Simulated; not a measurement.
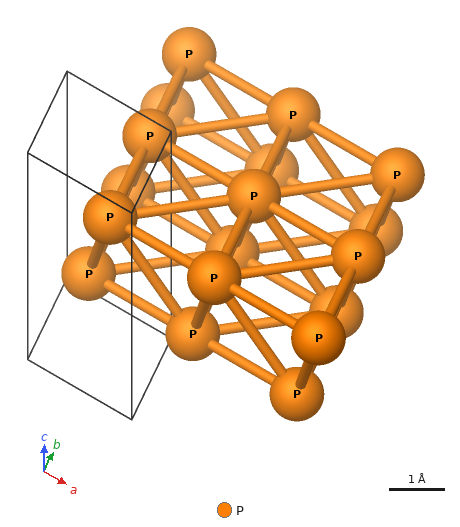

Reference structure: solid P (a generated structure, set up in P6_3/mmc). Style: ball-and-stick. Shown: the cell of the calculation, repeated 3 × 3 × 1 with one cell outlined, from a free direction.

Computed with an electronic-structure code, DFT, PBE, PAW with the program's default frozen-core files, scalar-relativistic. (plane-wave cutoff 420 eV; k-point mesh 15 × 15 × 8; occupations fermi dirac; smearing width 0.05 eV; no spin polarisation)

The variant: The cell is strained by −4.0 % along c and +2.1 % across it (volume 0.0 %), the atoms keeping their fractional coordinates. No relaxation follows.

The input:
```yaml
crystal:
  lattice:
    - [2.7611695162, 0.0, 0.0]
    - [-1.3805847581, 2.3912429451, 0.0]
    - [0.0, 0.0, 4.4041804904]
  atoms:
    - { symbol: P, position: [0.3333333333, 0.6666666667, 0.25] }
    - { symbol: P, position: [0.6666666667, 0.3333333333, 0.75] }
kpoints:
  mp_grid: { grid: [15, 15, 8] }
scf:
  occupations: { method: fermi_dirac, width: 0.05 }
hamiltonian:
  xc: pbe
  pseudopotentials: { kind: paw }
output:
  forces: true
  stress: true
  eigenvalues: true
  efg: { contact_densities: true }
  write_density: true
  write_potential: true
  elf: true
  volumetric_format: npy
```

Command:
```bash
dft run input.yaml --threads 1 --pin off --max-ram 2048MiB --backend cpu --events-out ev --progress --plain --runs-dir out
```

> Predict the response.

It costs 15.4 meV per atom. The pressure goes from 0.0 to 0.1 GPa. The principal stresses (compression positive) are 3.0 GPa along c and −1.4 GPa across it. All forces vanish by symmetry. Near-neighbour distances before and after: P–P 2.775 → 2.719 Å, P–P 2.705 → 2.761 Å. The space group stays P6_3/mmc (No. 194).

The changed structure in the same view:

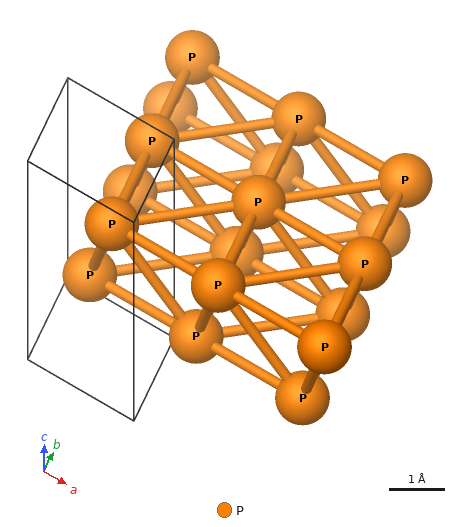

Of two timed runs behind this (inputs of 2 atoms), the shorter took 1.7 s of wall time and the longer 8.8 s, on one thread (processor not recorded). The program was a development build.
